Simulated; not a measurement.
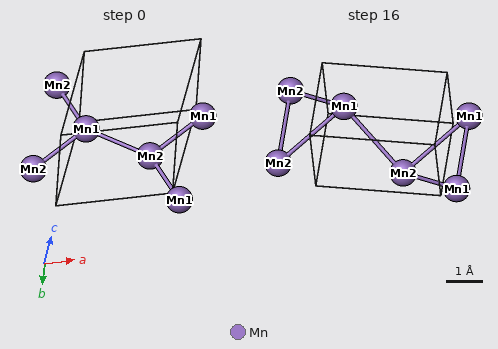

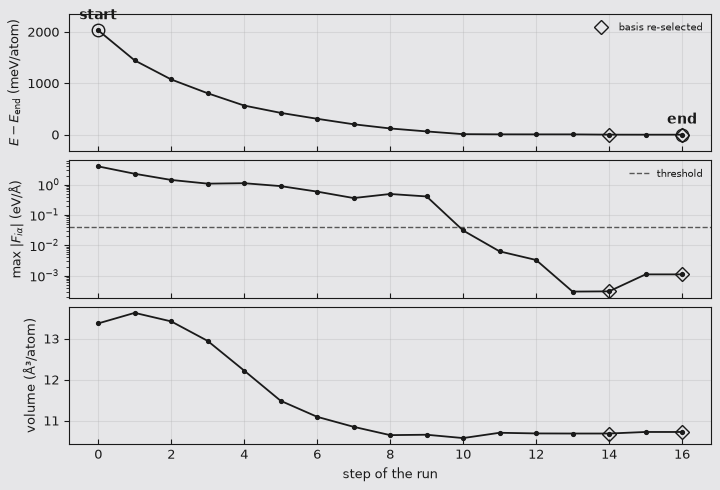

First and last geometry of a relaxation of solid Mn (built on the random type) (coarse preliminary run), with the history of the run. Style: ball-and-stick. Shown: the cell of the calculation, from a free direction.

Case: random cell without symmetry.

The calculation used DFT PBE, scalar-relativistic, plane waves, PAW.

The input:
```yaml
crystal:
  lattice:
    - [3.318206602, 0.0, 0.0]
    - [-0.7778286916, 3.0630592102, 0.0]
    - [0.6668699822, -0.3233714772, 2.6315742833]
  atoms:
    - { symbol: Mn, position: [0.0822462631, 0.953176156, 0.8683571607], spin: 4.0 }
    - { symbol: Mn, position: [0.7135562884, 0.9685310654, 0.4613910743], spin: 4.0 }
basis:
  ecutwfc: 420
kpoints:
  mp_grid: { grid: [6, 6, 6] }
hamiltonian:
  xc: pbe
scf:
  occupations: { method: gaussian, width: 0.1 }
  lower_state_search: "off"
output:
  forces: true
  stress: true
  eigenvalues: true
  populations: true
magnetization:
  spin_polarized: true
relax:
  adjacent_minimum: "off"
  f_tol: 0.04
  max_steps: 70
  cell: { stress_tol: 0.4 }
```

**Did the run converge, and what did it change?**

It converged. The largest moves relative to the cell, 0.65 Å, are those of Mn1 and Mn2. Mn1 goes roughly along [1 −3 1]. The drawn cell changes as follows: a 3.318 → 3.522 Å (+6.1 %), b 3.160 → 2.468 Å (−21.9 %), c 2.734 → 2.468 Å (−9.7 %), α 100.1° → 90.0°, β 75.9° → 90.0°, γ 104.2° → 90.0°; the volume changes by −19.8 %. Near-neighbour distances that change, for instance: Mn1–Mn2 4.830 → 2.478 Å, Mn1–Mn2 (another image) 4.021 → 2.479 Å, Mn1–Mn2 (another image) 3.568 → 2.480 Å, Mn1–Mn2 (another image) 1.778 → 2.480 Å. New near contacts form: Mn1–Mn2 (3.16 → 2.48 Å), Mn1–Mn2 (3.57 → 2.48 Å), Mn1–Mn2 (4.02 → 2.48 Å), Mn1–Mn2 (4.83 → 2.48 Å). Among the angles between lasting bonds that change: Mn2–Mn1–Mn2 97.5° → 59.7°, Mn2–Mn1–Mn2 149.0° → 120.3°, Mn2–Mn1–Mn2 113.3° → 90.5°. The space group (tolerance 0.01 Å) goes from P-1 (No. 2) to I4/mmm (No. 139). Over 14 accepted moves (16 points after the start) the energy falls by 2031 meV per atom. Largest force component: 4 eV/Å at the start, 0.0011 eV/Å at the end. Pressure: 38.35 GPa at the start and −0.05 GPa at the end. The SCF was repeated twice at an unchanged geometry on a basis and grid sized afresh for the cell, which shifted the energy by 5.3 meV per atom at most. The program noted that the starting moments weren't kept. The run may lie on a higher electronic state than the lowest, so the end point isn't shown to be the ground-state structure. The run took roughly 2.2 core-minutes on a shared host.

Limits of the set-up: the k-point mesh may be coarse for a cell with partly filled bands.
